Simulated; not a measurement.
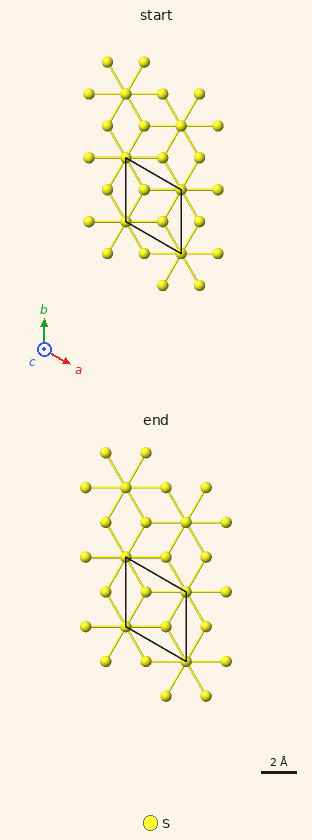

The structure of crystalline S (built on the graphite_194 type) (coarse preliminary run) before (top) and after (bottom) a relaxation, at one scale.

The picture is a ball-and-stick view of the cell of the calculation, repeated 1 × 2 × 1 with one cell outlined, seen along the c axis.

Case: graphite type (P6_3/mmc, No. 194).

All numbers below come from DFT PBE, scalar-relativistic, plane waves, PAW.

Input file:
```yaml
crystal:
  lattice:
    - [3.6996465595, 0.0, 0.0]
    - [-1.8498232798, 3.2039879056, 0.0]
    - [0.0, 0.0, 10.07627315]
  atoms:
    - { symbol: S, position: [0.0, 0.0, 0.25] }
    - { symbol: S, position: [0.0, 0.0, 0.75] }
    - { symbol: S, position: [0.3333333333, 0.6666666667, 0.75] }
    - { symbol: S, position: [0.6666666667, 0.3333333333, 0.25] }
basis:
  ecutwfc: 420
kpoints:
  mp_grid: { grid: [6, 6, 2] }
hamiltonian:
  xc: pbe
scf:
  occupations: { method: gaussian, width: 0.1 }
  lower_state_search: "off"
output:
  forces: true
  stress: true
  eigenvalues: true
relax:
  adjacent_minimum: "off"
  f_tol: 0.04
  max_steps: 70
  cell: { stress_tol: 0.4 }
```

Q: Summarise the run.

A: The atoms keep their places relative to the cell (all moves are under 0.005 Å). Cell: a = b 3.700 → 4.031 Å (+8.9 %), c 10.076 → 9.890 Å (−1.9 %). Volume +16.5 %. Near-neighbour distances that change, for instance: S1–S4 2.136 → 2.327 Å. The space group stays P6_3/mmc (No. 194). The energy falls by 207 meV per atom in 3 accepted moves (5 points after the start). All forces vanish by symmetry, so only the cell relaxes. Pressure: 9.58 GPa at the start and −0.25 GPa at the end. The line search rejected the trial step at point 3 of the run, counted from 0. At 1 point the geometry stayed and the basis and grid were re-selected for the new cell (energy shift of 0.5 meV per atom at most each time). The run took of the order of 11 core-seconds on a shared host.
